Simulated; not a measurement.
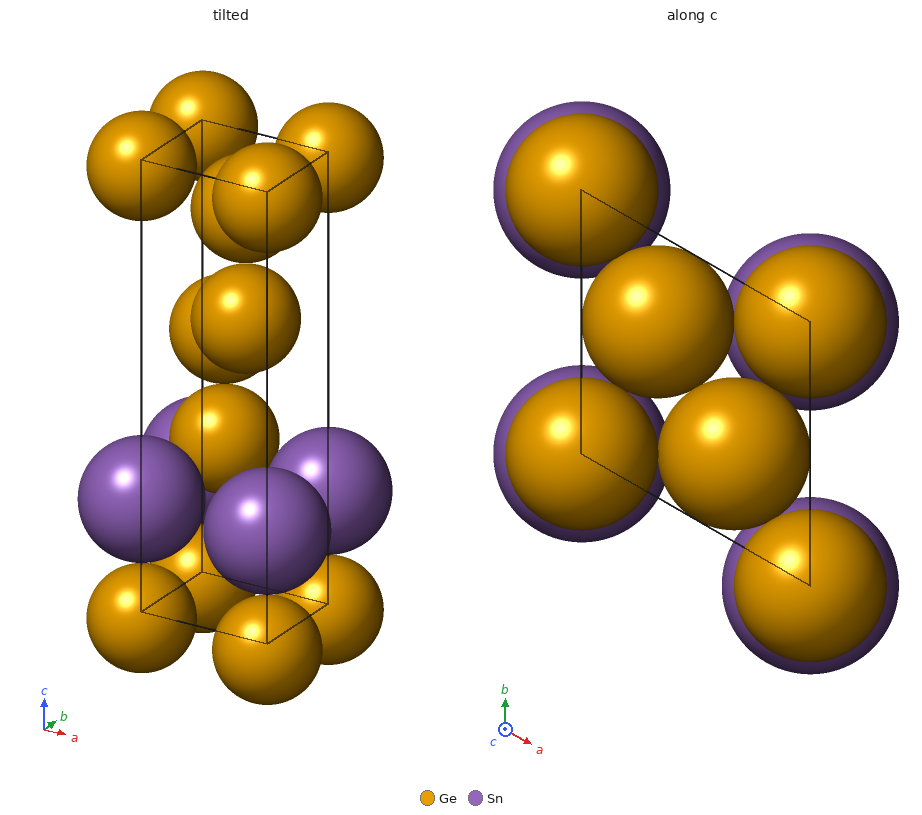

The image is a space-filling drawing of a crystal, viewed slightly off an axis and along the c axis. The lines enclose the conventional unit cell; boundary atoms appear with their images.

SnGe$_{5}$, space group P3m1 (No. 156), a = 4.139 Å, b = 4.139 Å, c = 10.073 Å, α = 90.00°, β = 90.00°, γ = 120.00°. Provenance: a structure type filled with these elements by a generator (whether the compound takes this form wasn't checked). Earlier steps of the study, as a rule a relaxation of our own, may have changed the cell and positions, so they can lie some per cent off the listed ones. The program was used for an electronic-structure calculation on it.

This one geometry was computed with an electronic-structure code (DFT, plane waves, PAW) at three levels of theory: PBE with spin-orbit coupling, r2SCAN and PBE. It was relaxed beforehand with r2SCAN.

**Which level gives the highest pressure at this volume, and what does that say about its equilibrium volume?**

Highest: PBE with spin-orbit coupling (2.4 GPa) and PBE (2.4 GPa), which points to the largest equilibrium volume. Lowest, with the smallest volume: r2SCAN (-0.2 GPa). Levels within 0.5 GPa of each other can't be told apart.

**How does the band gap change with the level of theory?**

All levels give a metal.

**Collect the results in a table.**

| level | cutoff (eV) | k-mesh of the run's cell | gap (eV) | pressure (GPa) |
| --- | --- | --- | --- | --- |
| PBE with spin-orbit coupling | 420 | 12×12×4 | metal | 2.4 |
| r2SCAN | 500 | 12×12×4 | metal | -0.2 |
| PBE | 420 | 12×12×4 | metal | 2.4 |

Gaps are taken on the k-mesh, the band path or extra points of each run.

Run times: 3 timed runs behind this (inputs of 6 atoms) needed 24 s to 2.1 min of wall time each, on 4 threads of Arm Neoverse V1. For example: PBE band structure, 24 s; r2SCAN single point, 30 s. Launch command: `dft run input.yaml --threads 4 --pin off --max-ram 6451MiB --backend cpu --events-out ev --progress --plain --runs-dir out`. The times give a sense of scale, and aren't a controlled comparison. The hosts were shared with other jobs. The program was a development build.
